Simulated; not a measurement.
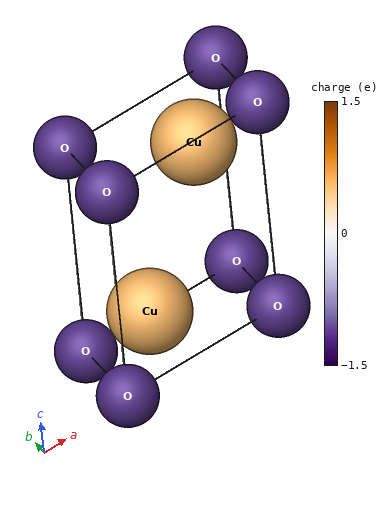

Spheres-only representation of a periodic structure, projected slightly off an axis. The frame is the simulation cell; atoms at its boundary are shown with their periodic copies. The atoms of this Cu2O cell are coloured by their Bader charge.

The numbers come from an electronic-structure code, DFT PBE, scalar-relativistic, plane waves, PAW, using a cutoff energy of 420 eV, Brillouin-zone sampling on a 16×16×16 mesh, Gaussian smearing of 0.1 eV, no spin polarisation.

Q: Which element is the most positive, and which the most negative?

A: Most positive: Cu; most negative: O. Charges: about Cu +0.5 e; O -1.1 e.

The model was built from a structure type filled with these elements by a generator (whether the compound takes this form wasn't checked). Earlier steps of the study may have refined or changed the cell and positions. The program was used for an electronic-structure calculation on it.

Timing: the PBE single point behind this (3 atoms in its input) took 34 s of wall time on one thread of Arm Neoverse V1, with a peak memory of 0.41 GiB. The host was shared, so the time is rough. The program was a development build.
